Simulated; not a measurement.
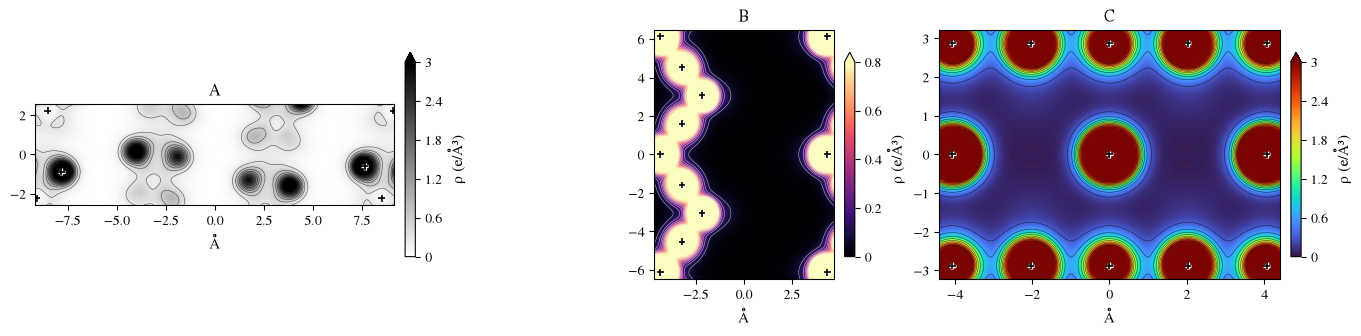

The valence charge density (pseudo) of 3 systems, each on a plane through atoms (crosses mark nuclei in the plane).

Level of theory: DFT, PBEsol, plane waves, PAW.

System 1: SiO2, the (111) plane of the conventional cell. Space group R3m; a cell that goes back to a database of computed crystals (as listed there, or changed since), not necessarily the ambient phase; started from the MoS2-160 prototype, which need not be the ambient phase.

```xyz
9
Lattice="2.6036 0.0000 0.0000 -1.3018 2.2548 0.0000 0.0000 0.0000 17.4021" Properties=species:S:1:pos:R:3 pbc="T T T"
Si    1.3018    0.7516    5.7968
Si    0.0000    1.5032   11.5976
Si    0.0000    0.0000   17.3983
O     0.0000    1.5032    1.0777
O     0.0000    0.0000    6.8784
O     1.3018    0.7516   12.6792
O     0.0000    0.0000    4.7153
O     1.3018    0.7516   10.5159
O     0.0000    1.5032   16.3166
```

System 2: LuInO3, the (110) plane of the conventional cell. Space group Pm-3m; started from the cubic perovskite prototype, which need not be the ambient phase.

System 3: ZrTiO4, the (101̄) plane of the conventional cell. Space group F-43m; a cell that goes back to a database of computed crystals (as listed there, or changed since), not necessarily the ambient phase; started from the InPS4-82 prototype, which need not be the ambient phase; changed on purpose from its base cell (shaken); computed without spin polarisation.

```
Zr Ti O
1.0
     6.13793    6.13757    0.00039
    -6.13345    6.13309   -0.00021
     0.00046    0.00015    8.67424
Zr Ti O
4 4 16
Direct
  0.25000 0.25000 0.25000
  0.25000 0.75000 0.75000
  0.75000 0.75000 0.25000
  0.75000 0.25000 0.75000
  0.00001 0.49998 0.00001
  0.00001 0.99998 0.50001
  0.50001 0.99998 0.00001
  0.50001 0.49998 0.50001
  0.12016 0.37975 0.12018
  0.12016 0.87975 0.62018
  0.62016 0.87975 0.12018
  0.62016 0.37975 0.62018
  0.37989 0.12022 0.12022
  0.37989 0.62022 0.62022
  0.87989 0.62022 0.12022
  0.87989 0.12022 0.62022
  0.12021 0.12015 0.37980
  0.12021 0.62015 0.87980
  0.62021 0.62015 0.37980
  0.62021 0.12015 0.87980
  0.37976 0.37984 0.37983
  0.37976 0.87984 0.87983
  0.87976 0.87984 0.37983
  0.87976 0.37984 0.87983
```

Question: Match each panel to its system.

Answer: Panel A is system 1, SiO2: the plane holds Si and O. Si–O (1.85 Å): the density is about 0.83 e/Å³ at the midpoint. Panel B is system 3, ZrTiO4: the plane holds Zr, Ti and O. Ti–O (1.81 Å): ρ at the midpoint is about 1 e/Å³. Panel C is system 2, LuInO3: the plane holds Lu, In and O. In–O (2.03 Å): ρ at the midpoint is about 0.67 e/Å³.

Time and hardware: 3 timed runs behind this (PBEsol relaxation; inputs of 3 to 6 atoms) took 14 to 82 s of wall time each, on 2 threads of Arm Neoverse V1 or Arm Neoverse V2. Launch command: `dft run input.yaml --threads 2 --pin off --max-ram 2211MiB --backend cpu --events-out ev --progress --plain --runs-dir out`. The hosts were shared with other jobs. The program was a development build.
